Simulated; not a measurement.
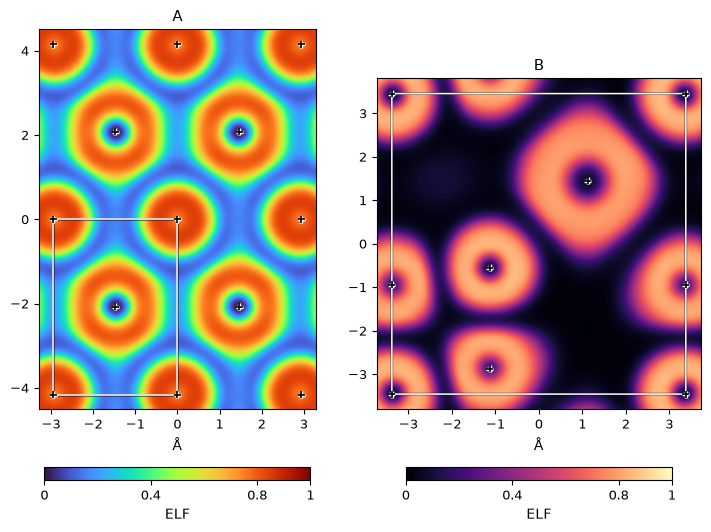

The ELF of 2 systems, each on a plane through atoms (crosses mark nuclei in the plane).

Method: DFT PBE, scalar-relativistic, plane waves, PAW.

System 1: Gd₂SeO₂, the (010) plane of the conventional cell. Space group Pm; started from the Ce2O2S prototype; changed on purpose from its base cell (atom 3 (O) moved 0.2 A along z); not relaxed (largest force 1.4 eV/Å); spin-polarised.

```yaml
crystal:
  lattice:
    - [0.00000, 6.75982, -0.00015]
    - [-3.90550, 0.00000, 0.00000]
    - [0.00000, -0.00015, 6.91066]
  atoms:
    - { symbol: Gd, position: [0.33350, 0.00000, 0.28993] }
    - { symbol: Gd, position: [0.16650, 0.50000, 0.71007] }
    - { symbol: O, position: [0.33323, 0.00000, 0.65439] }
    - { symbol: O, position: [0.16677, 0.50000, 0.37455] }
    - { symbol: Se, position: [0.00000, 0.00000, 0.00000] }
    - { symbol: Gd, position: [0.83350, 0.50000, 0.28993] }
    - { symbol: Gd, position: [0.66650, 0.00000, 0.71007] }
    - { symbol: O, position: [0.83323, 0.50000, 0.62545] }
    - { symbol: O, position: [0.66677, 0.00000, 0.37455] }
    - { symbol: Se, position: [0.50000, 0.50000, 0.00000] }
```

System 2: HfC, the (101̄) plane of the conventional cell. Space group Pm-3m; started from the CsCl prototype, which need not be the ambient phase; changed on purpose from its base cell (volume × 1.040); computed pressure about −7 GPa in this cell.

> Which map belongs to which system?

Panel A is system 2, HfC: the plane holds Hf and C. Hf–C (2.55 Å): the ELF peaks at about 0.80 in the valence shell of C, 0.7 Å from its nucleus, and is about 0.20 at the midpoint: no shared electron pair shows on this line. Panel B is system 1, Gd₂SeO₂: the plane holds Gd, O and Se. Gd–O (2.29 Å): the ELF peaks at about 0.85 in the valence shell of O, 0.6 Å from its nucleus, and drops to about 0.15 between the two atoms: no localised pair shows between them.

Run times: of two timed runs behind this (PBE single point; inputs of 2 to 10 atoms), the shorter took 1.7 s of wall time and the longer 69 s, on 2 to 4 threads of Arm Neoverse V1. Launch command of the longer: `dft run input.yaml --threads 4 --pin off --max-ram 8192MiB --backend cpu --events-out ev --progress --plain --runs-dir out`. The hosts were shared with other jobs. The program was a development build.
